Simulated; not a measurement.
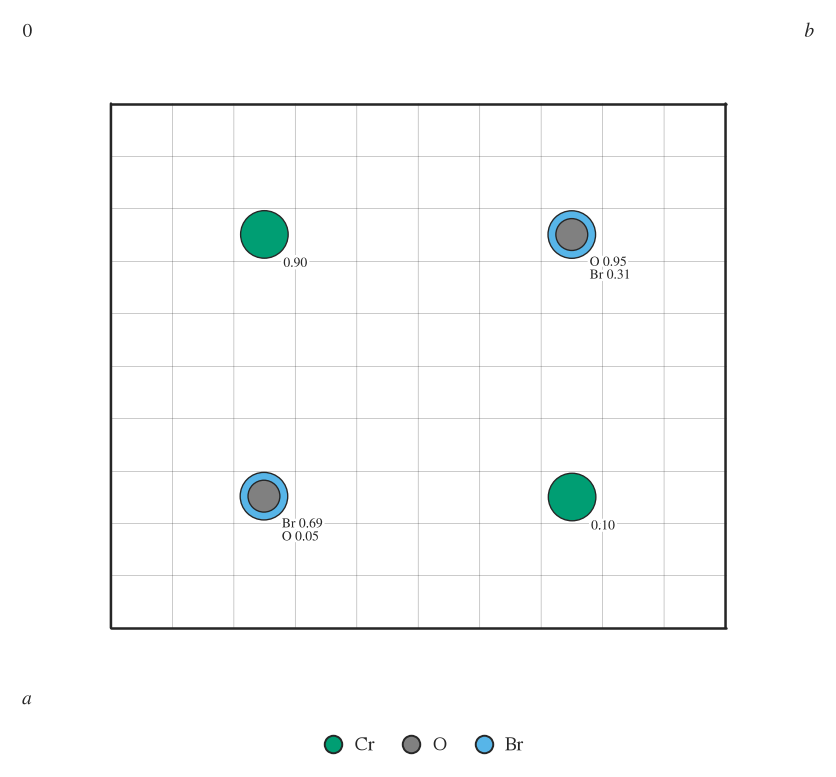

Plan of a unit cell projected along c (a down the page, b across); the numbers are heights as fractions of c, and atoms on the cell's edges are repeated. The grid marks tenths of a and b. Source: the geometry relaxed with DFT, PAW plane waves, r2scan; the starting structure was generated, so it need not be a known form of this composition. Geometry calculated from the standardised cell; symmetry tolerance 0.002 Å.

a = 3.294 Å, b = 3.861 Å, c = 8.520 Å, α = 90.09°, β = 90.09°, γ = 90.00°.

What does the cell contain?

2 Cr, 2 O, 2 Br: CrBrO, Z = 2.

Give the fractional coordinates of all atoms, to two places.

```json
{"atom": "Cr", "x": "0.25", "y": "0.25", "z": "0.90"}
{"atom": "Cr", "x": "0.75", "y": "0.75", "z": "0.10"}
{"atom": "O", "x": "0.75", "y": "0.25", "z": "0.05"}
{"atom": "O", "x": "0.25", "y": "0.75", "z": "0.95"}
{"atom": "Br", "x": "0.75", "y": "0.25", "z": "0.69"}
{"atom": "Br", "x": "0.25", "y": "0.75", "z": "0.31"}
```

Run time: the run behind this (6 atoms in its input) took 5.2 min (wall time) on 2 threads of Arm Neoverse V1. The command was `dft run input.yaml --threads 2 --pin off --max-ram 4096MiB --backend cpu --events-out ev --progress --plain --runs-dir out`. The host was shared, so the time is rough. The program was a development build.
